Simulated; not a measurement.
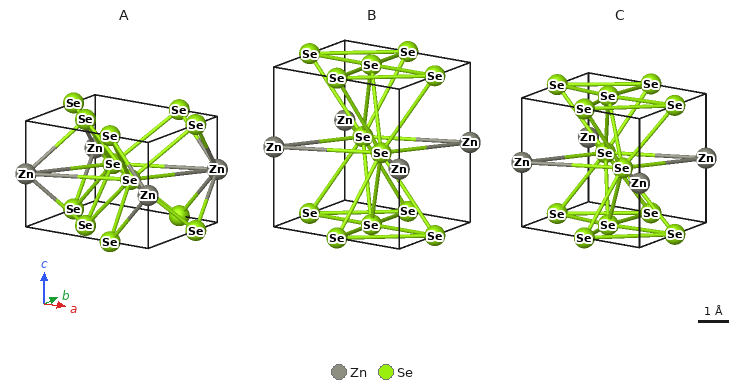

3 geometries from one relaxation of crystalline ZnSe5 (a generated structure, set up in P-62m) (coarse preliminary run), in shuffled order. Style: ball-and-stick. Shown: the cell of the calculation, slightly off an axis.

Theory: DFT PBE, scalar-relativistic, plane waves, PAW. (plane-wave cutoff 420 eV; k-point mesh 3 × 3 × 4; occupations gaussian; smearing width 0.1 eV; no spin polarisation; cell and atoms relaxed; force threshold 0.04 eV/Å; at most 70 steps)

Question: Put them in the order of the run, from the start to the converged end.

Answer: B, C, A. They are steps 0, 4, 13, at +765 meV per atom, +251 meV per atom relative to the last. The largest moves relative to the cell, 1.20 Å, are those of Se atoms. Zn stays in place. Cell: a = b 6.660 → 6.498 Å (−2.4 %), c 5.413 → 3.591 Å (−33.7 %). Volume −36.8 %. Among the contacts that change: Se–Zn 4.275 → 2.705 Å, Se–Se 3.330 → 3.881 Å, Se–Se 3.320 → 2.871 Å, Se–Zn 3.845 → 3.752 Å. The space group stays P-62m (No. 189). The energy falls by 765 meV per atom in 11 accepted moves (13 points after the start). Largest force component: 0.0082 eV/Å at the start, 0.015 eV/Å at the end. Pressure: −8.07 GPa at the start and −0.16 GPa at the end. The line search rejected the trial step at point 10 of the run, counted from 0. At 1 point the geometry stayed and the basis and grid were re-selected for the new cell (energy shift of 0.7 meV per atom at most each time).

Time and hardware: a run of the PBE cell relaxation behind this (6 atoms in its input) took 2.9 min of wall time on one thread of Arm Neoverse V1, with a peak memory of 0.5 GiB. The command was `dft run input.yaml --threads 1 --pin off --max-ram 2560MiB --backend cpu --events-out ev --progress --plain --runs-dir out`. The host was shared, and the program was a development build.
